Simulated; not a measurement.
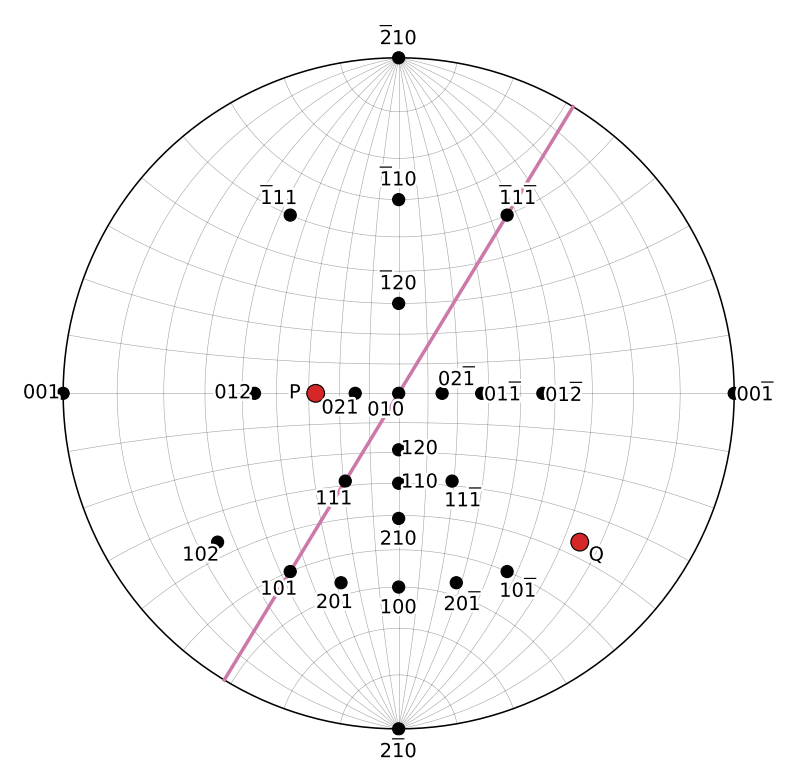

For InAs, the input geometry of an electronic-structure calculation (not necessarily at equilibrium); the starting structure was generated, so it need not be a known form of this composition: stereographic projection of plane normals (upper hemisphere) centred on (0 1 0). All values are computed from the atomic coordinates in the standard setting (tolerance 0.002 Å).

a = 4.365 Å, b = 4.365 Å, c = 7.173 Å, α = 90.00°, β = 90.00°, γ = 120.00°.

Index the poles marked P, Q.

P is (0 1 1), in four indices (0 1 −1 1), 27.8° from the centre; Q is (1 0 −2), in four indices (1 0 −1 −2), 69.9° from the centre.

Which zone does the coloured great circle trace?

The zone [1 0 −1]: its poles satisfy h − l = 0.

What is the angle between the normals of (0 1 −2) and (−1 1 0), and what are their d_hkl = 1/|g|?

69.9°; d = 2.602 Å and 3.780 Å.

Cost: the calculation behind this (4 atoms in its input) took 3.8 min of wall time on one thread (processor not recorded). The program was a development build.
